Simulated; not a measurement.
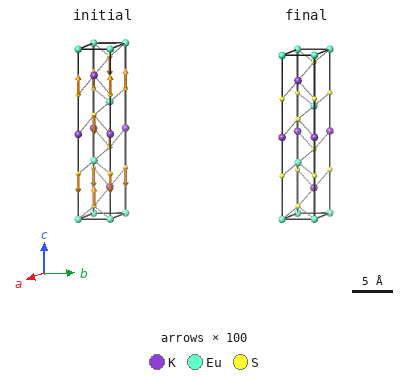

The structure of a crystal of KEuS$_{2}$ (a generated structure, set up in R-3m) before (left) and after (right) a relaxation, at one scale. The orange arrows give the displacements (the part carried along by the change of the cell is left out), magnified 100 times.

The picture is a ball-and-stick view of the conventional cell (3 times the calculation's cell), seen from a free direction. Lengths and directions refer to the drawn axes.

Method: DFT PBEsol+U, scalar-relativistic, plane waves, PAW. Set-up: plane-wave cutoff 420 eV; k-point mesh 9 × 9 × 9; occupations gaussian; smearing width 0.05 eV; U Eu 6.0 eV; collinear spin; cell and atoms relaxed; force threshold 0.005 eV/Å; at most 80 steps.

Question: Describe what moved and what it gained.

Answer: The largest moves relative to the cell, 0.026 Å, are those of S atoms. Eu and K stay in place. The volume changes by −1.3 %, with a = b 4.081 → 4.129 Å (+1.2 %), c 22.224 → 21.420 Å (−3.6 %). Near-neighbour distances that change, for instance: K–S 3.239 → 3.188 Å, Eu–S 2.783 → 2.792 Å. Among the angles between lasting bonds that change: K–S–K 78.1° → 80.7°, S–K–S 101.9° → 99.3°, S–K–S 78.1° → 80.7°. The space group stays R-3m (No. 166). After 4 accepted moves (5 points after the start) the energy has fallen by 6.4 meV per atom. The largest force component goes from 0.11 to 0.0002 eV/Å. Pressure: −0.18 GPa at the start and 0.00 GPa at the end. The SCF was repeated once at an unchanged geometry on a basis and grid sized afresh for the cell, which shifted the energy by less than 0.05 meV per atom at most.

Timing: the PBEsol+U cell relaxation behind this (4 atoms in its input) took 81 s on 8 threads of Arm Neoverse N1, with a peak memory of 1 GiB. Launch command: `dft run input.yaml --threads 8 --pin off --max-ram 14336MiB --backend cpu --events-out ev --progress --plain --runs-dir out`. The host was shared with other jobs. The program was a development build.
